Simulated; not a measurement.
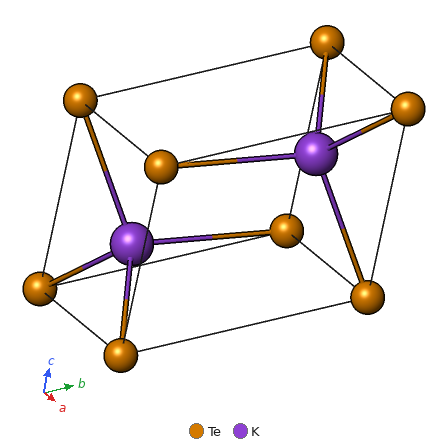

System: K₂Te, space group Fm-3m (No. 225) (cell built by us, not taken from a database). The picture shows the cell.

Input of the run:
```
crystal:
  lattice:
    - [0.0, 4.0908734374, 4.0908734374]
    - [4.0908734374, 0.0, 4.0908734374]
    - [4.0908734374, 4.0908734374, 0.0]
  atoms:
    - { symbol: Te, position: [0.0, 0.0, 0.0] }
    - { symbol: K, position: [0.25, 0.25, 0.25] }
    - { symbol: K, position: [0.75, 0.75, 0.75] }
kpoints:
  mp_grid: { grid: [4, 4, 4] }
hamiltonian:
  xc: r2scan
scf:
  occupations: { method: fixed }
dielectric: {}
```

Run as:
```bash
dft run input.yaml --threads 2 --pin off --max-ram 2211MiB --backend cpu --events-out ev --progress --plain --runs-dir out
```

How it was computed, with an electronic-structure code: Born effective charges by linear response at the zone centre, in units of the proton charge, Cartesian axes of the given cell; DFT, r2SCAN, plane waves, PAW. Level: r2SCAN, no spin polarisation.

periodic directions 3; potentials PAW; wave cutoff 500 eV; k mesh 4×4×4.

Describe the result: the mean Born effective charge of each atom. The cases: Te; K 1; K 2.

The largest in size is that of Te, −1.90 e, and the charges add up to 0.00 e. The charges are isotropic.

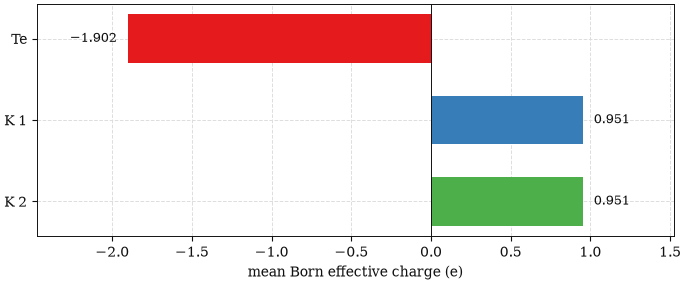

Cost: the run behind this (3 atoms in its input) took 87 s on 2 threads of Arm Neoverse V1, with a peak memory of 1.5 GiB. The host was shared, so the time is rough. The program was a development build.
